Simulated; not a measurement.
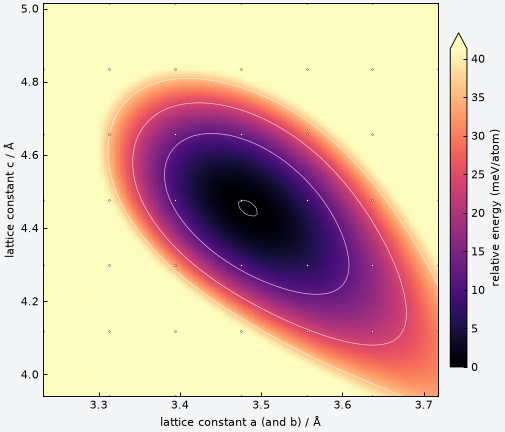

YbSn (P4/mmm, No. 123; 2 atoms in the cell). The energy is mapped over the lattice constants a and c of the conventional cell. The first coordinate is: lattice constant a (and b); the second: lattice constant c. Nothing is relaxed (symmetry fixes all fractional coordinates). The scan uses a 7 × 7 grid. Points are written as (first, second). All energies are given in meV/atom relative to the lowest grid point. These are results of DFT PBE, scalar-relativistic, plane waves, PAW, not measurements. Settings: cutoff 420 eV, k-mesh 14×14×10 in the order of the run's cell vectors, gaussian smearing 0.15 eV, no spin polarisation.

Drawn: a smooth colour map with a few white contour lines, dots at the grid points, one colour for all values above the top of the scale. Between grid points the surface is interpolated.

Question: Estimate the position of the minimum and the force constants in these coordinates.

Answer: The interpolated minimum is at lattice constant a (and b) ≈ 3.483 Å, lattice constant c ≈ 4.456 Å. The curvatures there are about 5.4 eV/Å² and 1.5 eV/Å², with a cross term of about 1.4 eV/Å² (per cell of 2 atoms). Round the minimum the valley is somewhat tilted: raising lattice constant a (and b) shifts the best value of lattice constant c downwards (coupling k₁₂/√(k₁₁k₂₂) about 0.5).

A run of the calculation behind this (2 atoms in its input) took 5.7 min of wall time on 2 threads of Arm Neoverse V2. The command was `dft run input.yaml --threads 2 --pin off --max-ram 5120MiB --backend cpu --events-out ev --progress --plain --runs-dir out`. The host was shared with other jobs. The program was a development build.
